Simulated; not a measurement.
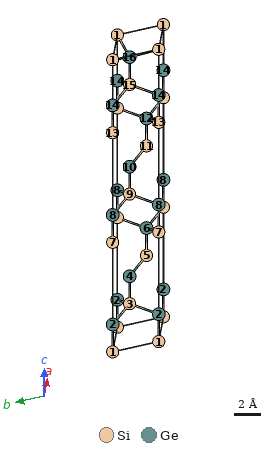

Starting structure of solid SiGe (a generated structure, set up in P3m1). A ball-and-stick model of the cell of the calculation, seen from a free direction.

Case: stacking ABCABCAB.

Theory: DFT PBE, scalar-relativistic, plane waves, PAW.

Input file:
```yaml
crystal:
  lattice:
    - [3.9430709766, 0.0, 0.0]
    - [-1.9715354883, 3.4147996346, 0.0]
    - [0.0, 0.0, 26.0459269038]
  atoms:
    - { symbol: Si, position: [0.0, 0.0, 0.0] }
    - { symbol: Ge, position: [0.0, 0.0, 0.09375] }
    - { symbol: Si, position: [0.3333333333, 0.6666666667, 0.125] }
    - { symbol: Ge, position: [0.3333333333, 0.6666666667, 0.21875] }
    - { symbol: Si, position: [0.6666666667, 0.3333333333, 0.25] }
    - { symbol: Ge, position: [0.6666666667, 0.3333333333, 0.34375] }
    - { symbol: Si, position: [0.0, 0.0, 0.375] }
    - { symbol: Ge, position: [0.0, 0.0, 0.46875] }
    - { symbol: Si, position: [0.3333333333, 0.6666666667, 0.5] }
    - { symbol: Ge, position: [0.3333333333, 0.6666666667, 0.59375] }
    - { symbol: Si, position: [0.6666666667, 0.3333333333, 0.625] }
    - { symbol: Ge, position: [0.6666666667, 0.3333333333, 0.71875] }
    - { symbol: Si, position: [0.0, 0.0, 0.75] }
    - { symbol: Ge, position: [0.0, 0.0, 0.84375] }
    - { symbol: Si, position: [0.3333333333, 0.6666666667, 0.875] }
    - { symbol: Ge, position: [0.3333333333, 0.6666666667, 0.96875] }
basis:
  ecutwfc: 420
kpoints:
  mp_grid: { grid: [12, 12, 2] }
hamiltonian:
  xc: pbe
scf:
  occupations: { method: gaussian, width: 0.02 }
output:
  forces: true
  stress: true
  eigenvalues: true
  populations: true
relax:
  adjacent_minimum: "off"
  f_tol: 0.01
  max_steps: 45
  cell: { stress_tol: 0.05 }
```

Command:
```bash
dft run input.yaml --threads 1 --pin off --max-ram 2560MiB --backend cpu --events-out ev --progress --plain --runs-dir out
```

Predict the outcome.

The largest moves relative to the cell, 0.017 Å, are those of Si3 and Ge14. Ge14 goes along −c. Largest moves by element: Ge 0.017 Å, Si 0.016 Å. The volume changes by +0.1 %, with a = b 3.943 → 3.955 Å (+0.3 %), c 26.046 → 25.909 Å (−0.5 %). Among the contacts that change: Si11–Ge12 2.442 → 2.424 Å, Ge10–Si11 2.418 → 2.423 Å. The space group stays P3m1 (No. 156). Over 3 accepted moves (4 points after the start) the energy falls by 0.7 meV per atom. Largest force component: 0.15 eV/Å at the start, 0.00021 eV/Å at the end. The pressure goes from 0.07 to 0.00 GPa. The SCF was repeated once at an unchanged geometry on a basis and grid sized afresh for the cell, which shifted the energy by less than 0.05 meV per atom at most. Cost: 13 min on 1 thread of Arm Neoverse V1, on a shared host, peak memory 1.1 GiB.

Step by step:

```json
{"step": "0", "E − E(0), meV/atom": "0.00", "largest force component, eV/Å": "0.1462", "pressure, GPa": "0.07", "volume, Å³/atom": "21.919", "note": ""}
{"step": "1", "E − E(0), meV/atom": "-0.55", "largest force component, eV/Å": "0.0771", "pressure, GPa": "0.02", "volume, Å³/atom": "21.933", "note": ""}
{"step": "2", "E − E(0), meV/atom": "-0.71", "largest force component, eV/Å": "0.0198", "pressure, GPa": "0.00", "volume, Å³/atom": "21.938", "note": ""}
{"step": "3", "E − E(0), meV/atom": "-0.72", "largest force component, eV/Å": "0.0002", "pressure, GPa": "0.00", "volume, Å³/atom": "21.938", "note": ""}
{"step": "4", "E − E(0), meV/atom": "-0.72", "largest force component, eV/Å": "0.0002", "pressure, GPa": "0.00", "volume, Å³/atom": "21.938", "note": "same geometry, new basis"}
```

The structure at the end:

```
CELL_PARAMETERS angstrom
3.95519 0.00000 0.00000
-1.97760 3.42530 0.00000
0.00000 0.00000 25.90861
ATOMIC_POSITIONS crystal
Si 0.00000 0.00000 0.00011
Ge 0.00000 0.00000 0.09429
Si 0.33333 0.66667 0.12562
Ge 0.33333 0.66667 0.21912
Si 0.66667 0.33333 0.25035
Ge 0.66667 0.33333 0.34392
Si 0.00000 0.00000 0.37517
Ge 0.00000 0.00000 0.46875
Si 0.33333 0.66667 0.50000
Ge 0.33333 0.66667 0.59358
Si 0.66667 0.33333 0.62483
Ge 0.66667 0.33333 0.71840
Si 0.00000 0.00000 0.74962
Ge 0.00000 0.00000 0.84311
Si 0.33333 0.66667 0.87449
Ge 0.33333 0.66667 0.96865
```
